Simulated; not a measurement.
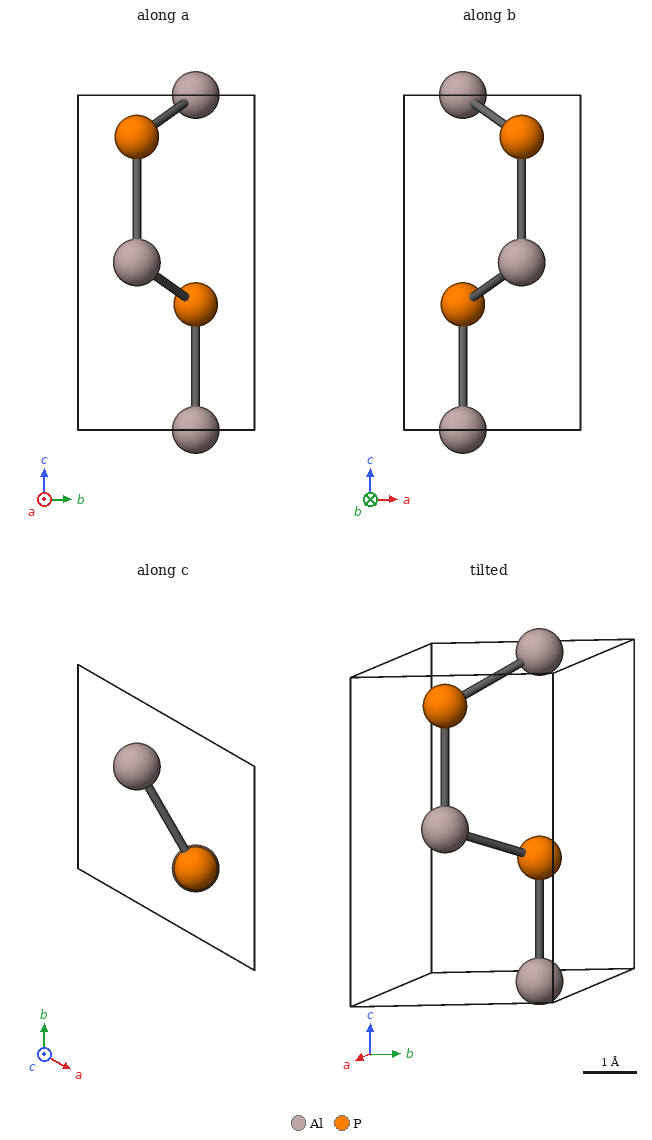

Ball-and-stick representation of a periodic structure, projected along the a axis, along the b axis, along the c axis and slightly off an axis. The edges of the conventional unit cell are marked.

Lattice parameters: a = 3.867 Å, b = 3.867 Å, c = 6.352 Å, α = 90.00°, β = 90.00°, γ = 120.00°.

**Transcribe the picture into a table of Wyckoff sites.**

Space group P6_3mc (No. 186).
| atom | site | x | y | z |
| --- | --- | --- | --- | --- |
| Al | 2b | 0.3333 | 0.6667 | 0.0002 |
| P | 2b | 0.3333 | 0.6667 | 0.3748 |

It derives from a structure type filled with these elements by a generator (whether the compound takes this form wasn't checked). Earlier steps of the study, as a rule a relaxation of our own, may have changed the cell and positions, so they can lie some per cent off the listed ones. It went into a calculation with the program.

Timing: the r2SCAN single point behind this (4 atoms in its input) took 12 s of wall time on 2 threads of Arm Neoverse V1, with a peak memory of 0.53 GiB. The host was shared, so the time is rough. The program was a development build.
